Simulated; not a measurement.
## VS2: a changed input and its effect

System: VS2 (3 atoms in the cell).
Method of run A: DFT, PBE, plane waves, PAW, spin-polarised.

The structure was made by a generator, so it may or may not be a known phase. Text and figures count atoms from 1; the logs count them from 0 in places.

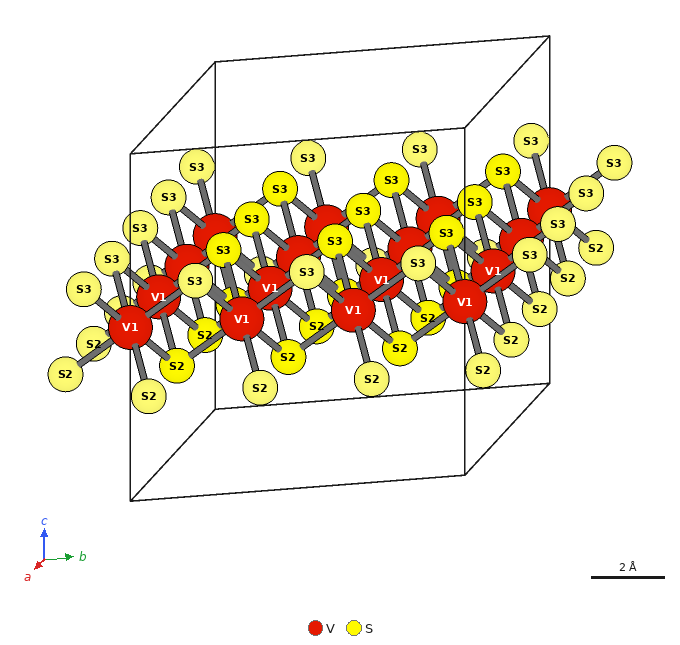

Figure 1. The structure (ball-and-stick view of the 3 × 3 repeat of the cell, with the vacuum cut short, seen slightly off an axis; neighbours outside the cell are drawn fainter; atoms are numbered from 1 in the order of the input). An atom can appear more than once, as a periodic image.

Input, run A:
```yaml
crystal:
  lattice:
    - [3.1890278993, 2.751e-07, 0.0]
    - [-1.5945141879, 2.7617790366, 0.0]
    - [0.0, 0.0, 28.9849354]
  atoms:
    - { symbol: V, position: [0.0, 0.0, 0.292047167], spin: 0.61 }
    - { symbol: S, position: [0.6666666667, 0.3333333333, 0.2414510719] }
    - { symbol: S, position: [0.3333333333, 0.6666666667, 0.3426430862] }
  periodic: [true, true, false]
basis:
  ecutwfc: 420
kpoints:
  mp_grid: { grid: [18, 18, 1] }
hamiltonian:
  xc: pbe
scf:
  occupations: { method: gaussian, width: 0.1 }
  mixing: { algorithm: broyden, beta: 0.1, ndim: 4 }
output:
  forces: true
  eigenvalues: true
  stress: true
magnetization:
  spin_polarized: true
```

Launched with:
```bash
dft run input.yaml --threads 1 --pin off --max-ram 2560MiB --backend cpu --events-out ev --progress --plain --runs-dir out
```

Hardware: 1 thread of Arm Neoverse N1, 54 GiB of memory available, shared host.

Output, shortened to warnings, some set-up lines, iterations and results (run A):
```
Warning: the atoms were moved onto the symmetric positions of the space group found under crystal.symmetry.tolerance 1.0e-5 (fractional; no operation is sought that the atoms, as they stand in a round, miss by more than twice it, and no atom is moved by as much as it), and the run uses the moved positions. Before a round's move an operation carried an atom to 3.40e-6 Å from where it should land, …
Basis set: ecut = 420 eV, 5029 PW (Γ), exchange–correlation on 48×48×400 points (8 copies of the dense FFT grid, shifted against one another)
Symmetry: 12 space group operations
k-points: 37 of 324
Initial density: superposition of atomic densities (neutral atoms: chi_scale 0, normalization atom)
[...]
SCF iter   1: F=—  HF=-4720.367733 eV  |F-HF|=—  |Δ(HF+E_count)|=         —  Δρ=2.24e-2 (↑2.24e-2 ↓1.17e-2)  dr2=3.06e0  dr2_m=1.27e-1  M=0.157 μB ∫|m|=0.209 μB  β_m=0.13  …
SCF iter   2: F=—  HF=-4719.975995 eV  |F-HF|=—  |Δ(HF+E_count)|=   3.92e-1  Δρ=1.93e-2 (↑1.93e-2 ↓1.03e-2)  dr2=2.28e0  dr2_m=8.95e-2  M=0.168 μB ∫|m|=0.221 μB  β_m=0.40  …
SCF iter   3: F=—  HF=-4719.152008 eV  |F-HF|=—  |Δ(HF+E_count)|=   8.24e-1  Δρ=5.96e-3 (↑5.96e-3 ↓5.37e-3)  dr2=3.54e-1  dr2_m=8.02e-3  M=0.313 μB ∫|m|=0.382 μB  β_m=0.40  …
SCF iter   4: F=—  HF=-4719.398524 eV  |F-HF|=—  |Δ(HF+E_count)|=   2.47e-1  Δρ=9.72e-3 (↑9.72e-3 ↓6.88e-3)  dr2=7.53e-1  dr2_m=8.77e-3  M=0.313 μB ∫|m|=0.392 μB  β_m=0.15  …
SCF iter   5: F=—  HF=-4719.200106 eV  |F-HF|=—  |Δ(HF+E_count)|=   1.98e-1  Δρ=4.68e-3 (↑3.25e-3 ↓4.68e-3)  dr2=1.72e-1  dr2_m=3.80e-3  M=0.456 μB ∫|m|=0.574 μB  β_m=0.40  …
[... 31 lines ...]
SCF iter  37: F=—  HF=-4719.141879 eV  |F-HF|=—  |Δ(HF+E_count)|=   2.83e-7  Δρ=8.89e-6 (↑7.96e-6 ↓8.89e-6)  dr2=1.06e-7  dr2_m=1.14e-7  M=0.477 μB ∫|m|=0.625 μB  …
SCF iter  38: F=—  HF=-4719.141880 eV  |F-HF|=—  |Δ(HF+E_count)|=   1.01e-6  Δρ=3.40e-6 (↑3.40e-6 ↓2.61e-6)  dr2=3.65e-8  dr2_m=1.41e-8  M=0.480 μB ∫|m|=0.629 μB  …
SCF iter  39: F=-4719.141880 eV  HF=-4719.141880 eV  |F-HF|=1.58e-8  |Δ(HF+E_count)|=   3.84e-8  Δρ=1.16e-6 (↑9.70e-7 ↓1.16e-6)  dr2=1.81e-8  dr2_m=3.43e-10  M=0.480 μB …
SCF iter  40: F=-4719.141880 eV  HF=-4719.141880 eV  |F-HF|=1.58e-8  |Δ(HF+E_count)|=  3.64e-12  Δρ=1.16e-6 (↑9.70e-7 ↓1.16e-6)  dr2=1.81e-8  dr2_m=3.42e-10  M=0.480 μB …
SCF 1 converged in 40 iterations: F = -4719.141880 eV  dr2 = 1.81e-8
SCF converged after 40 iterations
Magnetization: 0.4798 μB (12.7399 up, 12.2601 down)
Absolute magnetization: 0.6294 μB (∫|ρ↑−ρ↓|, with the PAW one-centre terms)
Spin contamination: 0.0132 ħ² per cell (⟨S²⟩ above its minimum at these occupations)
Per-site moments (μB) at R_I (Å): [(0.43665230625165163, 0.970966915926546), (-0.02276438322269004, 0.9709669159265465), (-0.0227643832226903, 0.970966915926546)]
Free energy (F): -4719.141880 eV
Harris-Foulkes:  -4719.141880 eV  (|F-HF|=1.58e-8)
Internal energy: -4719.134443 eV  (E = F + TS)
E sigma→0 (E₀):  -4719.138162 eV
Entropy (-TS):   -0.007437 eV (-2.479 meV/atom)
Fermi energy:    -5.505000 eV
--- Per-component energies (eV) ---
  E_band       = -589.894797
  E_kinetic    = 549.181784
  E_local      = -39609.536532  (includes V_loc(G=0)·N_el)
  E_nonlocal   = 9.955771
  E_hartree    = 19503.352364
  E_xc         = -324.702409
  E_vxc        = -340.278728  (∫ρ·V_xc dr)
  E_paw        = -2312.262999  (= ΣΔE_a)
  E_vpaw       = -205.912423  (= ΣTr[D̂ρ^β])
  E_aug_tail   = 0.000262  (compensation charges beyond the density's cutoff)
  E_ewald      = 17464.877317
  E_smearing   = -0.007437  (= −TS)
  E_closure    = 0.000000  (closes the sum)
  Σ components = -4719.141880   (vs F -4719.141880, Δ=0.00e0)
--- Forces (eV/Å), atoms counted from 1 ---
  atom   1  V     -0.00000000     0.00000000     0.00000000
  atom   2  S     -0.00000000    -0.00000000     0.00010286
  atom   3  S      0.00000000     0.00000000    -0.00010286
  max |Σ_I F_I| component: 2.63e-30 eV/Å
--- 2D stress c σ (N/m, compression-positive) ---
       -0.001973      -0.000000      -0.000000
       -0.000000      -0.001973      -0.000000
        0.000000       0.000000       0.000000
  P = ½ c Tr σ = -0.0020 N/m
```

For run B the input was changed thus:
```diff
-    - { symbol: V, position: [0.0, 0.0, 0.292047167], spin: 0.61 }
+    - { symbol: V, position: [0.0, 0.0, 0.292047167], spin: 0.48 }
-  mp_grid: { grid: [18, 18, 1] }
+  mp_grid: { grid: [18, 18, 1], shift: [0.5, 0.5, 0.0] }
-  mixing: { algorithm: broyden, beta: 0.1, ndim: 4 }
```

Predict how the results change.

With the same functional and potentials, run B lies 0.18 meV per atom higher (other lines of the input change too). The SCF takes 11 iterations against 40. The irreducible k-points go from 37 to 90. On the same kind of shared host run B took about 0.56 times as long.

Output, shortened to warnings, some set-up lines, iterations and results (run B):
```
Warning: the atoms were moved onto the symmetric positions of the space group found under crystal.symmetry.tolerance 1.0e-5 (fractional; no operation is sought that the atoms, as they stand in a round, miss by more than twice it, and no atom is moved by as much as it), and the run uses the moved positions. Before a round's move an operation carried an atom to 3.40e-6 Å from where it should land, …
Warning: crystal.symmetry: narrowed to the stabiliser of the k-point mesh — unitary ops 12 → 4; excluded 8 operations that carry a point of the 18×18×1 mesh (shift [0.5, 0.5, 0]) off the mesh (the run samples exactly the mesh kpoints.mp_grid names, as under crystal.symmetry.detect: false, and its converged state has the mesh's symmetry, not the crystal's; ε∞, the Born charges and the force …
Basis set: ecut = 420 eV, 5029 PW (Γ), exchange–correlation on 48×48×400 points (8 copies of the dense FFT grid, shifted against one another)
Symmetry: 4 space group operations
k-points: 90 of 324
Initial density: superposition of atomic densities (neutral atoms: chi_scale 0, normalization atom)
[...]
SCF iter   1: F=—  HF=-4720.354150 eV  |F-HF|=—  |Δ(HF+E_count)|=         —  Δρ=2.05e-2 (↑2.05e-2 ↓1.28e-2)  dr2=3.06e0  dr2_m=6.29e-2  M=0.168 μB ∫|m|=0.202 μB  β_m=0.30  …
SCF iter   2: F=—  HF=-4719.411927 eV  |F-HF|=—  |Δ(HF+E_count)|=   9.42e-1  Δρ=1.13e-2 (↑1.13e-2 ↓7.95e-3)  dr2=9.85e-1  dr2_m=1.43e-2  M=0.233 μB ∫|m|=0.283 μB  β_m=0.42  …
SCF iter   3: F=—  HF=-4719.127149 eV  |F-HF|=—  |Δ(HF+E_count)|=   2.85e-1  Δρ=3.74e-3 (↑2.88e-3 ↓3.74e-3)  dr2=9.47e-2  dr2_m=2.32e-3  M=0.330 μB ∫|m|=0.403 μB  β_m=0.62  …
SCF iter   4: F=—  HF=-4719.138504 eV  |F-HF|=—  |Δ(HF+E_count)|=   1.14e-2  Δρ=1.64e-3 (↑1.02e-3 ↓1.64e-3)  dr2=3.11e-3  dr2_m=3.41e-3  M=0.399 μB ∫|m|=0.500 μB  β_m=0.81  …
SCF iter   5: F=—  HF=-4719.141916 eV  |F-HF|=—  |Δ(HF+E_count)|=   3.41e-3  Δρ=1.17e-3 (↑1.17e-3 ↓3.87e-4)  dr2=3.02e-3  dr2_m=1.30e-3  M=0.452 μB ∫|m|=0.579 μB  β_m=0.85  …
SCF iter   6: F=—  HF=-4719.141255 eV  |F-HF|=—  |Δ(HF+E_count)|=   6.61e-4  Δρ=1.85e-4 (↑1.70e-4 ↓1.85e-4)  dr2=9.36e-5  dr2_m=5.99e-5  M=0.471 μB ∫|m|=0.613 μB  β_m=0.93  …
SCF iter   7: F=—  HF=-4719.141354 eV  |F-HF|=—  |Δ(HF+E_count)|=   9.87e-5  Δρ=7.64e-5 (↑7.64e-5 ↓4.36e-5)  dr2=3.74e-5  dr2_m=1.38e-6  M=0.477 μB ∫|m|=0.625 μB  β_m=0.82  …
SCF iter   8: F=—  HF=-4719.141350 eV  |F-HF|=—  |Δ(HF+E_count)|=   4.44e-6  Δρ=8.34e-6 (↑8.34e-6 ↓7.59e-6)  dr2=3.07e-8  dr2_m=1.35e-7  M=0.477 μB ∫|m|=0.626 μB  β_m=0.86  …
SCF iter   9: F=—  HF=-4719.141350 eV  |F-HF|=—  |Δ(HF+E_count)|=   7.35e-7  Δρ=4.96e-6 (↑2.88e-6 ↓4.96e-6)  dr2=4.45e-8  dr2_m=3.09e-8  M=0.478 μB ∫|m|=0.627 μB  β_m=0.92  …
SCF iter  10: F=—  HF=-4719.141350 eV  |F-HF|=—  |Δ(HF+E_count)|=   3.73e-8  Δρ=1.01e-6 (↑7.83e-7 ↓1.01e-6)  dr2=5.98e-9  dr2_m=7.16e-10  M=0.478 μB ∫|m|=0.627 μB  β_m=0.83  …
SCF iter  11: F=-4719.141350 eV  HF=-4719.141350 eV  |F-HF|=7.59e-10  |Δ(HF+E_count)|=   1.78e-9  Δρ=3.75e-7 (↑2.63e-7 ↓3.75e-7)  dr2=1.04e-9  dr2_m=9.85e-11  M=0.478 μB …
SCF 1 converged in 11 iterations: F = -4719.141350 eV  dr2 = 1.04e-9
SCF converged after 11 iterations
Magnetization: 0.4779 μB (12.7389 up, 12.2611 down)
Absolute magnetization: 0.6268 μB (∫|ρ↑−ρ↓|, with the PAW one-centre terms)
Spin contamination: 0.0130 ħ² per cell (⟨S²⟩ above its minimum at these occupations)
Per-site moments (μB) at R_I (Å): [(0.4348441108117368, 0.970966915926546), (-0.022671651473764806, 0.9709669159265465), (-0.022671651473764702, 0.970966915926546)]
Free energy (F): -4719.141350 eV
Harris-Foulkes:  -4719.141350 eV  (|F-HF|=7.59e-10)
Internal energy: -4719.133885 eV  (E = F + TS)
E sigma→0 (E₀):  -4719.137618 eV
Entropy (-TS):   -0.007465 eV (-2.488 meV/atom)
Fermi energy:    -5.519632 eV
--- Per-component energies (eV) ---
  E_band       = -589.908896
  E_kinetic    = 549.182488
  E_local      = -39609.509400  (includes V_loc(G=0)·N_el)
  E_nonlocal   = 9.949864
  E_hartree    = 19503.328357
  E_xc         = -324.702809
  E_vxc        = -340.279243  (∫ρ·V_xc dr)
  E_paw        = -2312.259964  (= ΣΔE_a)
  E_vpaw       = -205.907308  (= ΣTr[D̂ρ^β])
  E_aug_tail   = 0.000262  (compensation charges beyond the density's cutoff)
  E_ewald      = 17464.877317
  E_smearing   = -0.007465  (= −TS)
  E_closure    = -0.000000  (closes the sum)
  Σ components = -4719.141350   (vs F -4719.141350, Δ=0.00e0)
--- Forces (eV/Å), atoms counted from 1 ---
  atom   1  V      0.00000000     0.00000000     0.00000000
  atom   2  S     -0.00529262     0.00305570    -0.00143659
  atom   3  S      0.00529262    -0.00305570     0.00143659
  max |Σ_I F_I| component: 0.00e0 eV/Å
--- 2D stress c σ (N/m, compression-positive) ---
        0.010225      -0.029779       0.000000
       -0.029779      -0.024161       0.000000
        0.000000       0.000000       0.000000
  P = ½ c Tr σ = -0.0070 N/m
```

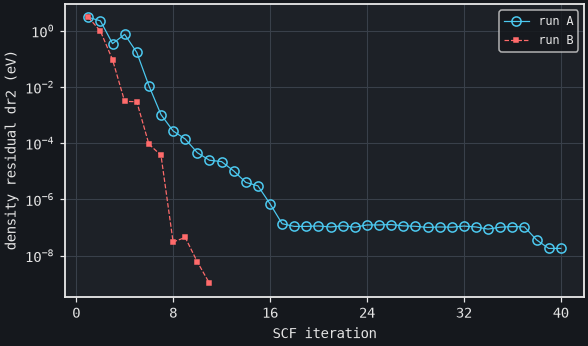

Figure 2. Convergence of the two runs: density residual dr2 against the SCF iteration. Run A takes 40 iterations in all, and run B takes 11.

The two runs side by side:

| quantity | run A | run B |
| --- | --- | --- |
| outcome | converged | converged |
| free energy per atom (eV) | −1573.0473 | −1573.0471 |
| energy per atom, smearing taken to zero (eV) | −1573.0461 | −1573.0459 |
| gap on the mesh (eV) | 0.00 | 0.00 |
| net moment of the cell (μB) | 0.48 | 0.48 |
| absolute moment of the cell (μB) | 0.63 | 0.63 |
| largest force (eV/Å) | 0.000 | 0.006 |
| SCF iterations | 40 | 11 |
| irreducible k-points | 37 | 90 |
| plane waves at Γ | 5029 | 5029 |
| wall time (shared host) | 3.8 min | 2.1 min |

For run A: Warnings: no lower state was ruled out; the structure was made exactly symmetric. For run B: Warnings: the structure was made exactly symmetric; the k-point mesh lowers the symmetry that the run can use.
